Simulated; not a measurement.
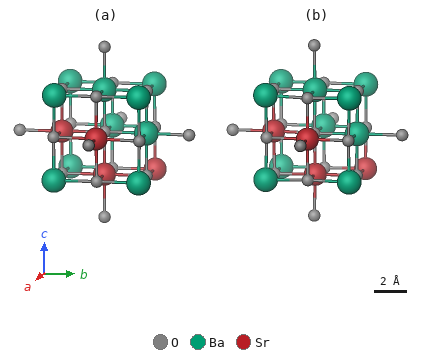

The structure of solid O32Ba26Sr6 (a generated structure, set up in P1) before (left) and after (right) a relaxation, at one scale.

A ball-and-stick model of the atoms within 5.8 Å of the atom that moves most (axes of the cell of the calculation), seen slightly off an axis.

Level of theory: DFT, PBEsol, PAW, plane waves. Set-up: plane-wave cutoff 420 eV; k-point mesh 1 × 1 × 1; mesh shifted by (0.25, 0.25, 0.25); no spin polarisation; cell relaxed at fixed shape; force threshold 0.03 eV/Å; at most 80 steps.

What changed between the two?

The largest moves relative to the cell, 0.14 Å, are those of O atoms. Largest moves by element: O 0.14 Å, Ba 0.08 Å, Sr 0.07 Å. The drawn cell changes as follows: a = b = c 10.841 → 10.849 Å (+0.1 %); the volume changes by +0.2 %. Near-neighbour distances that change, for instance: Ba–O 2.743 → 2.895 Å, O–Sr 2.772 → 2.637 Å, O–Sr 2.746 → 2.621 Å, O–Sr 2.732 → 2.615 Å. Among the angles between lasting bonds that change: O–Ba–O 91.3° → 87.1°, O–Ba–O 89.1° → 93.1°, O–Ba–O 88.2° → 91.9°. The space group stays P1 (No. 1). After 4 geometry steps the energy has fallen by 13.3 meV per atom. Largest force component: 0.58 eV/Å at the start, 0.023 eV/Å at the end. The pressure goes from 0.52 to 0.03 GPa. Cost: 8.1 s on 1 × NVIDIA GB300 Max-Q with 8 threads of Arm Neoverse-V2, peak memory 2 GiB.
